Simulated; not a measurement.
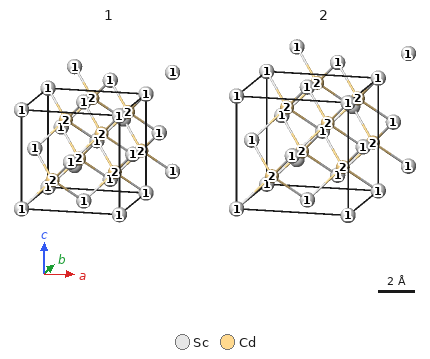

Two geometries of crystalline ScCd (built on the zinc blende_216 type) (coarse preliminary run), drawn at one scale. One is the start of a relaxation, the other its converged end. Style: ball-and-stick. Shown: the conventional cell (4 times the calculation's cell), repeated 1 × 2 × 1 with one cell outlined, slightly off an axis. Lengths and directions refer to the drawn axes.

Method: DFT PBE, scalar-relativistic, plane waves, PAW. (plane-wave cutoff 420 eV; k-point mesh 6 × 6 × 6; occupations gaussian; smearing width 0.1 eV; no spin polarisation; cell and atoms relaxed; force threshold 0.04 eV/Å; at most 70 steps)

Q: Which geometry has the lower energy?

A: Structure 2 is the relaxed one. Case: zinc blende type (F-43m, No. 216). The atoms keep their places relative to the cell (all moves are under 0.005 Å). The volume changes by +47.7 %, with a = b = c 5.704 → 6.495 Å (+13.9 %). Near-neighbour distances that change, for instance: Sc1–Cd2 2.470 → 2.813 Å. The space group stays F-43m (No. 216). Over 5 accepted moves (7 points after the start) the energy falls by 642 meV per atom. All forces vanish by symmetry, so only the cell relaxes. Pressure: 25.94 GPa at the start and 0.26 GPa at the end. At 2 points the geometry stayed and the basis and grid were re-selected for the new cell (energy shift of 13.1 meV per atom at most each time).

Run time: the PBE cell relaxation behind this (2 atoms in its input) needed 14 s of wall time on one thread of Arm Neoverse V2, with a peak memory of 0.33 GiB. Command: `dft run input.yaml --threads 1 --pin off --max-ram 2560MiB --backend cpu --events-out ev --progress --plain --runs-dir out`. The host was shared with other jobs. The program was a development build.
